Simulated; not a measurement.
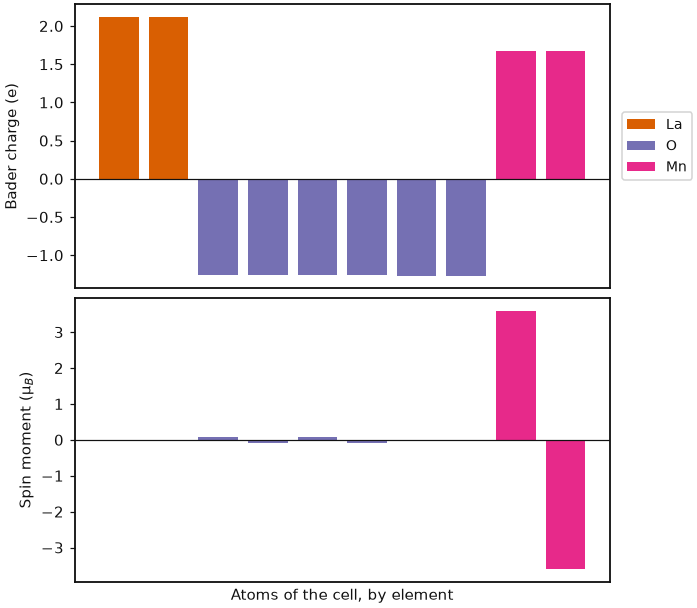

Bader charges of the atoms (positive: electrons lost), with their spin moments below.

The material is LaMnO₃, space group Pm-3m (No. 221), 10 atoms in the cell.

Level of theory: DFT with PBE, PAW plane waves, spin-polarised, 6×6×3 k mesh, 420 eV cutoff, Fermi-Dirac smearing of 0.1 eV.

Q: What are the charges by element?

A: The Bader charges are La +2.12 e, Mn +1.68 e and O −1.27 e. Summed over the cell, La gives up most (4.2 e) and O takes most (7.6 e).

Q: Which atoms carry the moments, and how are they ordered?

A: The largest moments sit on Mn, up to 3.6 μB, 1 up and 1 down; the cell's net moment is 0.0 μB.

This magnetic state lies 14 meV an atom above the lowest one found. The structure was built from a prototype or by substitution, so it need not be a known phase. The cell is at −16 GPa in this functional.

Run time: the run behind this (10 atoms in its input) took 56 s of wall time on 2 threads (processor not recorded). Launch command: `dft run input.yaml --threads 2 --pin off --max-ram 5120MiB --backend cpu --events-out ev --progress --plain --runs-dir out`. The program was a development build.
